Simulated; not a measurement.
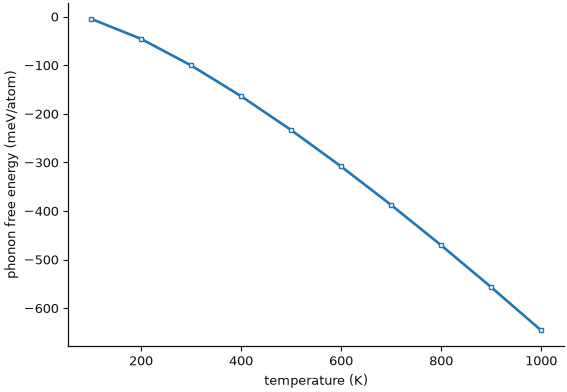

Plotted: phonon free energy against temperature.

Computed with an electronic-structure code: plane-wave density functional theory, PAW datasets, Gaussian smearing 0.15 eV: harmonic lattice thermodynamics at fixed volume from displacements in the supercell given; kB is Boltzmann's constant. Level: PBEsol, no spin polarisation.

> For which of these solids was it computed?
A. YbTl₃, Pm-3m (No. 221), 26.0 Å³/atom
B. ZrOs, Pm-3m (No. 221), 17.1 Å³/atom
C. YbB₂, P6/mmm (No. 191), 11.2 Å³/atom

A, YbTl₃: phonon free energy from −646 meV/atom to −4 meV/atom. The others give: YbB₂, phonon free energy from −202 meV/atom to 70 meV/atom; ZrOs, phonon free energy from −382 meV/atom to 28 meV/atom.

For YbB₂, limits of the calculation: a metal or a gap under 0.1 eV, low and unstable modes depend on mesh and smearing.

For YbTl₃, limits of the calculation: a metal or a gap under 0.1 eV, low and unstable modes depend on mesh and smearing.

For ZrOs, limits of the calculation: a metal or a gap under 0.1 eV, low and unstable modes depend on mesh and smearing.

Timing: 3 timed runs behind this (PBEsol phonon) took 3.2 to 4.8 min of wall time each, on 4 threads of AMD EPYC 9R45 (Zen 5) or Intel Xeon Platinum 8259CL (Skylake/Cascade Lake). The hosts were shared, and the program was a development build.
